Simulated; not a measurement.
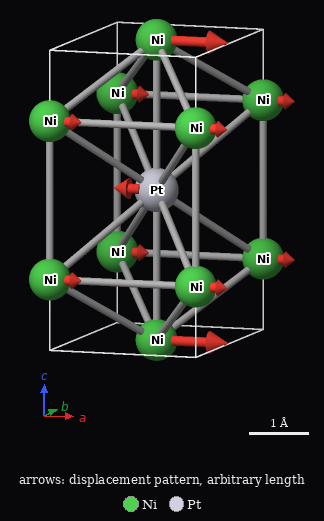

The lowest optical mode of crystalline Ni$_{3}$Pt (a generated structure), space group Pmmm (No. 47), at the zone centre. The red arrows give the relative displacements of the atoms. The picture is a ball-and-stick view of the cell of the calculation, seen slightly off an axis.

Method: DFT PBE, scalar-relativistic, plane waves, PAW.

The input:
```yaml
crystal:
  lattice:
    - [2.6399556904, 0.0, 0.0]
    - [0.0, 3.5753209199, 0.0]
    - [0.0, 0.0, 5.1936490279]
  atoms:
    - { symbol: Ni, position: [0.0, 0.0, 0.2360272069], spin: 0.79 }
    - { symbol: Ni, position: [0.0, 0.0, 0.7639727931], spin: 0.79 }
    - { symbol: Ni, position: [0.5, 0.5, 0.0], spin: 0.82 }
    - { symbol: Pt, position: [0.5, 0.5, 0.5], spin: 0.36 }
basis:
  ecutwfc: 420
kpoints:
  mp_grid: { grid: [20, 14, 10] }
hamiltonian:
  xc: pbe
scf:
  occupations: { method: gaussian, width: 0.2 }
output:
  eigenvalues: true
  populations: true
magnetization:
  spin_polarized: true
phonons:
  method: dfpt
  eigenvectors: true
```

Command:
```bash
dft run input.yaml --threads 4 --pin off --max-ram 8192MiB --backend cpu --events-out ev --progress --plain --runs-dir out
```

The frequencies depend somewhat on the k-mesh and the smearing.

> Is this crystal at a minimum with respect to the drawn distortion?

Yes: this softest mode has a real frequency, and so have all others here. That speaks for this wave vector alone: the rest of the zone wasn't checked in this run. This is the B₃u mode at 3.28 THz, the lowest optical level, infrared-active by symmetry. The Ni (1f) and Ni (2q) sublattices move against the Pt sublattice, along a; the kinetic energy is shared as Ni 61 %, Pt 39 %. The crystal is a metal, so free carriers screen the infrared response.

A run of the PBE phonon calculation behind this took 12 min on 4 threads of Arm Neoverse V2, with a peak memory of 5 GiB. The host was shared, and the program was a development build.
